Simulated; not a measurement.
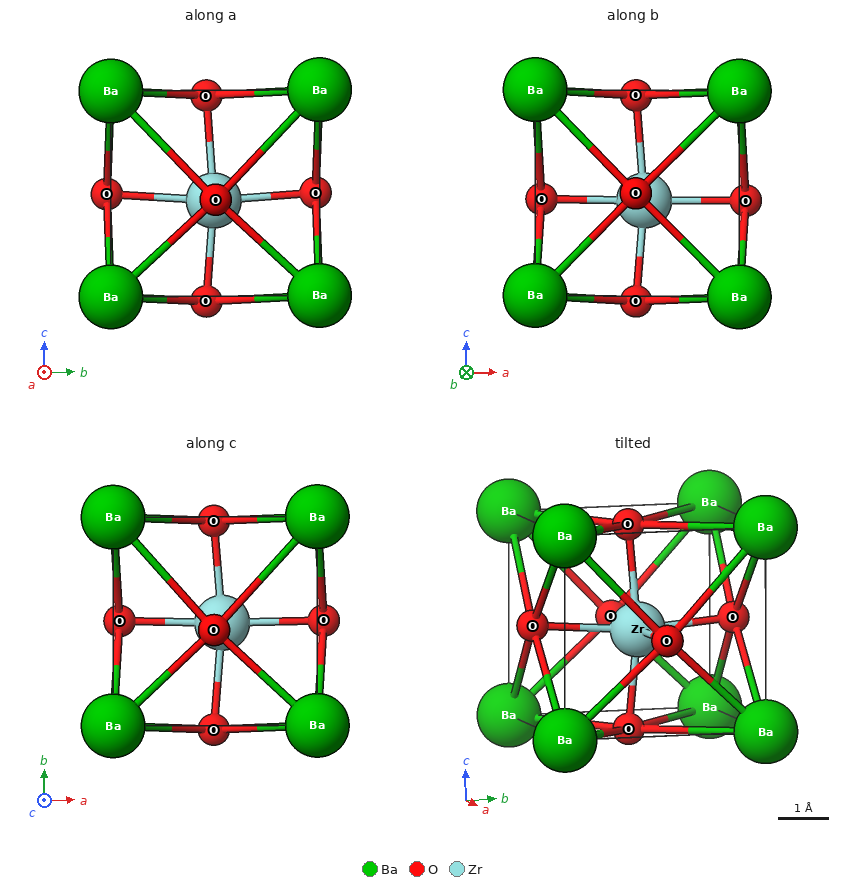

A ball-and-stick rendering, viewed along the a axis, along the b axis, along the c axis and slightly off an axis. The wireframe shows the unit cell.

Lattice parameters: a = 4.1585 Å, b = 4.2497 Å, c = 4.1925 Å, α = 89.614°, β = 90.423°, γ = 89.858°.

> Express the structure as a CIF in P1 with every atom of the cell, with free fractional coordinates to two decimals.

```cif
data_structure
_symmetry_space_group_name_H-M 'P 1'
_symmetry_Int_Tables_number 1
_cell_length_a 4.1585
_cell_length_b 4.2497
_cell_length_c 4.1925
_cell_angle_alpha 89.614
_cell_angle_beta 90.423
_cell_angle_gamma 89.858
_cell_volume 74.09
loop_
_atom_site_label
_atom_site_type_symbol
_atom_site_fract_x
_atom_site_fract_y
_atom_site_fract_z
_atom_site_occupancy
Ba1 Ba 0.00 0.00 0.00 1
O1 O 0.03 0.50 0.47 1
O2 O 0.49 0.46 0.98 1
Zr1 Zr 0.53 0.49 0.47 1
O3 O 0.49 0.98 0.50 1
```

What is drawn is a generated cell, made by putting these elements into a known structure type (the compound may or may not exist in this form), with the atoms shaken; it hasn't been relaxed. It went into a calculation with the program.

At this level of theory the cell isn't at rest (force components up to 1.2 eV/Å), so its distances can differ from those at equilibrium, the more so the softer the solid.

Cost: the run behind this (5 atoms in its input) took 10 s on one thread (processor not recorded). The program was a development build.
